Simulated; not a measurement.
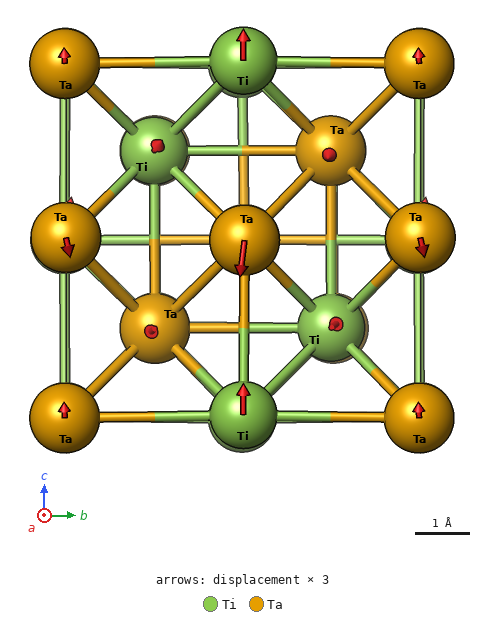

A relaxation of a crystal of TaTi (a generated structure, set up in P1) (coarse preliminary run). The starting structure is drawn; red arrows show the displacements (the part carried along by the change of the cell is left out), 3 times their true length.

The picture is a ball-and-stick view of the cell of the calculation, seen along the a axis.

Case: elements placed on the bcc lattice at random.

Method: DFT PBEsol, scalar-relativistic, plane waves, PAW. Settings: plane-wave cutoff 420 eV; k-point mesh 2 × 2 × 2; occupations gaussian; smearing width 0.1 eV; mesh shifted by (0.5, 0.5, 0.5); no spin polarisation; cell and atoms relaxed; force threshold 0.04 eV/Å; at most 50 steps.

Question: What happened in the run?

Answer: After 10 accepted moves (13 points after the start) the energy has fallen by 45.3 meV per atom. Largest force component: 0.24 eV/Å at the start, 0.03 eV/Å at the end. The pressure goes from −5.54 to 0.07 GPa. The line search rejected the trial steps at points 1, 6 of the run, counted from 0. The SCF was repeated once at an unchanged geometry on a basis and grid sized afresh for the cell, which shifted the energy by 0.1 meV per atom at most. The largest move relative to the cell is that of a Ti atom, 0.28 Å roughly along +c. By element the largest moves are Ti 0.28 Å, Ta 0.24 Å. Cell: a 6.585 → 6.463 Å (−1.9 %), b 6.585 → 6.329 Å (−3.9 %), c 6.585 → 6.771 Å (+2.8 %), α 90.0° → 88.2°, β 90.0° → 89.8°, γ 90.0° → 89.8°. Volume −3.1 %. Among the contacts that change: Ti–Ti 3.269 → 3.872 Å, Ti–Ti 3.316 → 2.900 Å, Ta–Ti 3.281 → 2.886 Å, Ta–Ti 3.294 → 2.925 Å. The space group stays P1 (No. 1). The run took 82 s on 4 threads of Arm Neoverse V2 (shared host), peak memory 0.92 GiB.

Limits of the set-up: the k-point mesh is coarse for a cell with partly filled bands.
